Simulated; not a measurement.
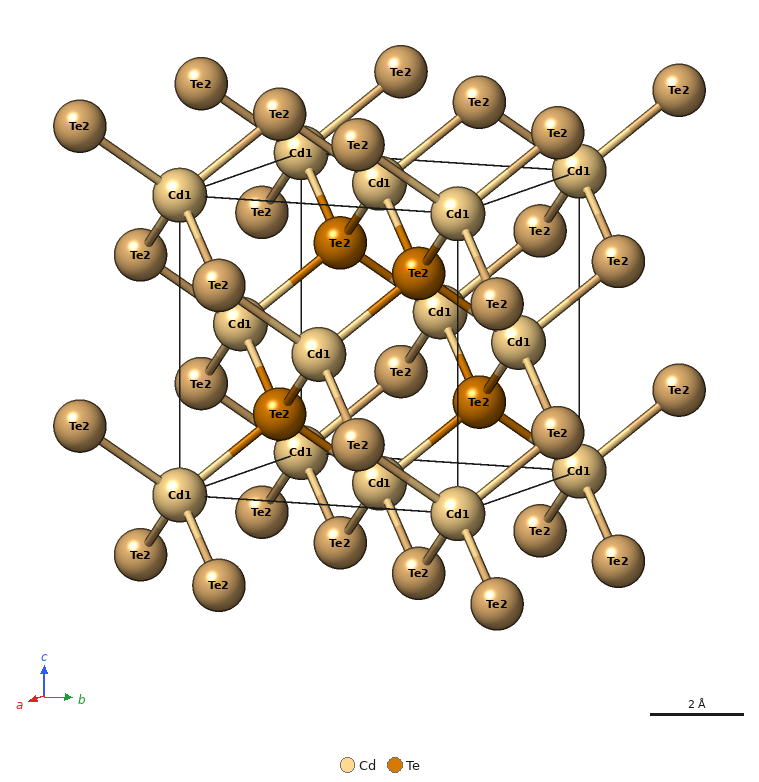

**Figure 1.** The structure (ball-and-stick view of the cell 4 times as large as that of the calculation, set on its symmetry axes, seen slightly off an axis; neighbours outside the cell are drawn fainter; atoms are numbered from 1 in the order of the input). An atom can appear more than once, as a periodic image. Near neighbours in the periodic cell (some may lie outside the picture): Cd has 4 Te at 2.84 Å; Te has 4 Cd at 2.84 Å.

## What a change does: single-point calculation on CdTe

System: CdTe (F-43m, 2 atoms in the cell).
Method of the first run: DFT, PBE, plane waves, PAW, no spin polarisation.

The structure was built on a prototype by a generator. The geometry comes from this level: r2SCAN. Text and figures count atoms from 1; the logs count them from 0 in places.

The input, the first run:
```yaml
crystal:
  lattice:
    - [0.0, 3.2799551157, 3.2799551157]
    - [3.2799551157, 0.0, 3.2799551157]
    - [3.2799551157, 3.2799551157, 0.0]
  atoms:
    - { symbol: Cd, position: [0.0, 0.0, 0.0] }
    - { symbol: Te, position: [0.25, 0.25, 0.25] }
kpoints:
  mp_grid: { grid: [4, 4, 4] }
hamiltonian:
  xc: pbe
scf:
  occupations: { method: fixed }
  n_extra_bands: 4
output:
  forces: true
  stress: true
  eigenvalues: true
```

Command:
```bash
dft run input.yaml --threads 4 --pin off --max-ram 3686MiB --backend cpu --events-out ev --progress --plain --runs-dir out
```

Hardware: 4 threads of Arm Neoverse V2, 24 GiB of memory available, shared host.

Output, shortened to warnings, some set-up lines, iterations and results (the first run):
```
Basis set: ecut = 420 eV, 1411 PW (Γ), exchange–correlation on 64×64×64 points (8 copies of the dense FFT grid, shifted against one another)
Symmetry: 24 space group operations
k-points: 8 of 64 (time reversal used)
Initial density: superposition of atomic densities (neutral atoms: chi_scale 0, normalization atom), corrected by the library's trained network
[...]
SCF iter   1: F=—  HF=-15235.274102 eV  |F-HF|=—  |Δ(HF+E_count)|=         —  Δρ=7.00e-4  dr2=7.04e-4  ethr=1.77e-3  ⟨swp⟩=4.8  Hψ=683  notcnv=0  defer=11
SCF iter   2: F=—  HF=-15235.274225 eV  |F-HF|=—  |Δ(HF+E_count)|=   1.23e-4  Δρ=3.06e-4  dr2=5.68e-5  ethr=1.95e-6  ⟨swp⟩=4.0  Hψ=480  notcnv=0  defer=12
SCF iter   3: F=—  HF=-15235.274270 eV  |F-HF|=—  |Δ(HF+E_count)|=   4.51e-5  Δρ=1.08e-4  dr2=5.96e-6  ethr=1.58e-7  ⟨swp⟩=2.1  Hψ=319  notcnv=0  defer=12
SCF iter   4: F=—  HF=-15235.274297 eV  |F-HF|=—  |Δ(HF+E_count)|=   2.73e-5  Δρ=4.51e-5  dr2=1.13e-6  ethr=1.65e-8  ⟨swp⟩=2.0  Hψ=256  notcnv=0  defer=14
SCF iter   5: F=-15235.274309 eV  HF=-15235.274308 eV  |F-HF|=6.59e-7  |Δ(HF+E_count)|=   1.04e-5  Δρ=1.07e-5  dr2=6.04e-8  ethr=3.14e-9  ⟨swp⟩=2.0  Hψ=256  notcnv=0  defer=16
SCF iter   6: F=-15235.274309 eV  HF=-15235.274309 eV  |F-HF|=7.59e-9  |Δ(HF+E_count)|=   7.62e-7  Δρ=1.66e-6  dr2=2.74e-9  ethr=1.68e-10  ⟨swp⟩=6.5  Hψ=908  notcnv=0
SCF 1 converged in 6 iterations: F = -15235.274309 eV  dr2 = 2.74e-9
SCF converged after 6 iterations
Free energy (F): -15235.274309 eV
Harris-Foulkes:  -15235.274309 eV  (|F-HF|=7.59e-9)
Internal energy: -15235.274309 eV  (E = F + TS)
E sigma→0 (E₀):  -15235.274309 eV
Fermi energy:    6.982746 eV
--- Per-component energies (eV) ---
  E_band       = -803.924631
  E_kinetic    = 685.214246
  E_local      = -5499.078942  (includes V_loc(G=0)·N_el)
  E_nonlocal   = -276.639353
  E_hartree    = 2766.468543
  E_xc         = -300.772396
  E_vxc        = -325.424362  (∫ρ·V_xc dr)
  E_paw        = -8746.096688  (= ΣΔE_a)
  E_vpaw       = -920.935965  (= ΣTr[D̂ρ^β])
  E_aug_tail   = -0.000164  (compensation charges beyond the density's cutoff)
  E_ewald      = -3864.369555
  E_smearing   = -0.000000  (= −TS)
  E_closure    = 0.000000  (closes the sum)
  Σ components = -15235.274309   (vs F -15235.274309, Δ=0.00e0)
--- Forces (eV/Å), atoms counted from 1 ---
  atom   1  Cd     0.00000000    -0.00000000     0.00000000
  atom   2  Te    -0.00000000     0.00000000    -0.00000000
  max |Σ_I F_I| component: 1.39e-16 eV/Å
--- Stress (GPa, compression-positive) ---
        1.194879       0.000000       0.000000
       -0.000000       1.194879       0.000000
       -0.000000       0.000000       1.194879
  P = ⅓ Tr σ = 1.1949 GPa (11.949 kbar)
```

For the second run the input was changed thus:
```diff
-  mp_grid: { grid: [4, 4, 4] }
+  mp_grid: { grid: [8, 8, 1] }
```

Predict how the results change.

The free energy of the second run is 793.9 meV per atom higher, which measures how much it depends on this numerical setting. The gap on the mesh goes from 0.65 to 0.51 eV. The pressure goes from 1.19 to 6.07 GPa. The largest force goes from 0.000 to 0.881 eV/Å. The SCF takes 7 iterations against 6. The irreducible k-points go from 8 to 21.

Output, shortened to warnings, some set-up lines, iterations and results (the second run):
```
Warning: crystal.symmetry: narrowed to the stabiliser of the k-point mesh — unitary ops 24 → 4; excluded 20 operations that carry a point of the 8×8×1 mesh (shift [0, 0, 0]) off the mesh (the run samples exactly the mesh kpoints.mp_grid names, as under crystal.symmetry.detect: false, and its converged state has the mesh's symmetry, not the crystal's; ε∞, the Born charges and the force constants …
Basis set: ecut = 420 eV, 1411 PW (Γ), exchange–correlation on 64×64×64 points (8 copies of the dense FFT grid, shifted against one another)
Symmetry: 4 space group operations
k-points: 21 of 64 (time reversal used)
Initial density: superposition of atomic densities (neutral atoms: chi_scale 0, normalization atom), corrected by the library's trained network
[...]
SCF iter   1: F=—  HF=-15233.698080 eV  |F-HF|=—  |Δ(HF+E_count)|=         —  Δρ=1.19e-2  dr2=1.25e-1  ethr=1.77e-3  ⟨swp⟩=4.9  Hψ=1797  notcnv=0  defer=36
SCF iter   2: F=—  HF=-15233.682023 eV  |F-HF|=—  |Δ(HF+E_count)|=   1.61e-2  Δρ=5.14e-3  dr2=1.75e-2  ethr=3.47e-4  ⟨swp⟩=2.7  Hψ=802  notcnv=0  defer=37
SCF iter   3: F=—  HF=-15233.686181 eV  |F-HF|=—  |Δ(HF+E_count)|=   4.16e-3  Δρ=1.65e-3  dr2=2.44e-3  ethr=4.87e-5  ⟨swp⟩=3.4  Hψ=767  notcnv=0  defer=41
SCF iter   4: F=—  HF=-15233.686423 eV  |F-HF|=—  |Δ(HF+E_count)|=   2.41e-4  Δρ=5.86e-4  dr2=2.25e-4  ethr=6.78e-6  ⟨swp⟩=3.0  Hψ=731  notcnv=0  defer=42
SCF iter   5: F=—  HF=-15233.686397 eV  |F-HF|=—  |Δ(HF+E_count)|=   2.55e-5  Δρ=1.47e-4  dr2=1.28e-5  ethr=6.25e-7  ⟨swp⟩=2.0  Hψ=853  notcnv=0  defer=41
SCF iter   6: F=—  HF=-15233.686424 eV  |F-HF|=—  |Δ(HF+E_count)|=   2.63e-5  Δρ=3.26e-5  dr2=6.47e-7  ethr=3.55e-8  ⟨swp⟩=2.0  Hψ=651  notcnv=0  defer=24
SCF iter   7: F=-15233.686424 eV  HF=-15233.686424 eV  |F-HF|=4.76e-8  |Δ(HF+E_count)|=   2.17e-7  Δρ=9.57e-6  dr2=3.58e-8  ethr=2.78e-10  ⟨swp⟩=8.0  Hψ=2371  notcnv=0
SCF 1 converged in 7 iterations: F = -15233.686424 eV  dr2 = 3.58e-8
SCF converged after 7 iterations
Free energy (F): -15233.686424 eV
Harris-Foulkes:  -15233.686424 eV  (|F-HF|=4.76e-8)
Internal energy: -15233.686424 eV  (E = F + TS)
E sigma→0 (E₀):  -15233.686424 eV
Fermi energy:    7.189864 eV
--- Per-component energies (eV) ---
  E_band       = -797.859870
  E_kinetic    = 687.807668
  E_local      = -5504.694982  (includes V_loc(G=0)·N_el)
  E_nonlocal   = -275.950850
  E_hartree    = 2771.315044
  E_xc         = -301.155855
  E_vxc        = -325.909926  (∫ρ·V_xc dr)
  E_paw        = -8746.637730  (= ΣΔE_a)
  E_vpaw       = -921.744705  (= ΣTr[D̂ρ^β])
  E_aug_tail   = -0.000164  (compensation charges beyond the density's cutoff)
  E_ewald      = -3864.369555
  E_smearing   = -0.000000  (= −TS)
  E_closure    = 0.000000  (closes the sum)
  Σ components = -15233.686424   (vs F -15233.686424, Δ=0.00e0)
--- Forces (eV/Å), atoms counted from 1 ---
  atom   1  Cd     0.00000000    -0.00000000    -0.88112827
  atom   2  Te    -0.00000000     0.00000000     0.88107119
  max |Σ_I F_I| component: 5.71e-5 eV/Å
--- Stress (GPa, compression-positive) ---
        6.807398       5.159247      -0.000000
        5.159247       6.807398       0.000000
       -0.000000       0.000000       4.608466
  P = ⅓ Tr σ = 6.0744 GPa (60.744 kbar)
```

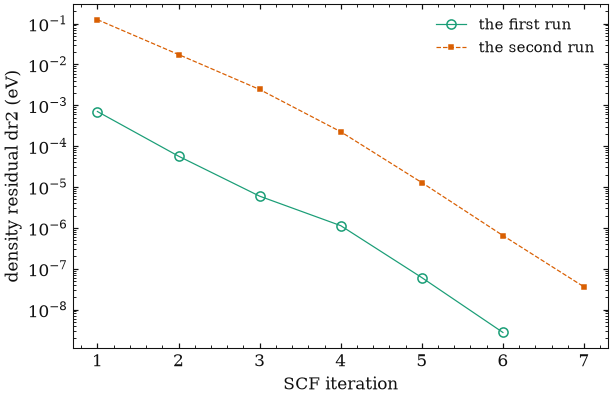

**Figure 2.** Convergence of the two runs: density residual dr2 against the SCF iteration. The first run takes 6 iterations in all, and the second run takes 7.

The two runs side by side:

```csv
quantity,the first run,the second run
outcome,converged,converged
free energy per atom (eV),−7617.6372,−7616.8432
gap on the mesh (eV),0.65,0.51
pressure (GPa),1.19,6.07
largest force (eV/Å),0.000,0.881
SCF iterations,6,7
irreducible k-points,8,21
plane waves at Γ,1411,1411
wall time (shared host),0.55 s,1.1 s
```

For the second run: Warnings: the k-point mesh lowers the symmetry that the run can use. The mesh needn't hold the band edges, so the true gap of this method can differ. The k-point mesh may be coarse for a cell of this size, so the results may not be converged.
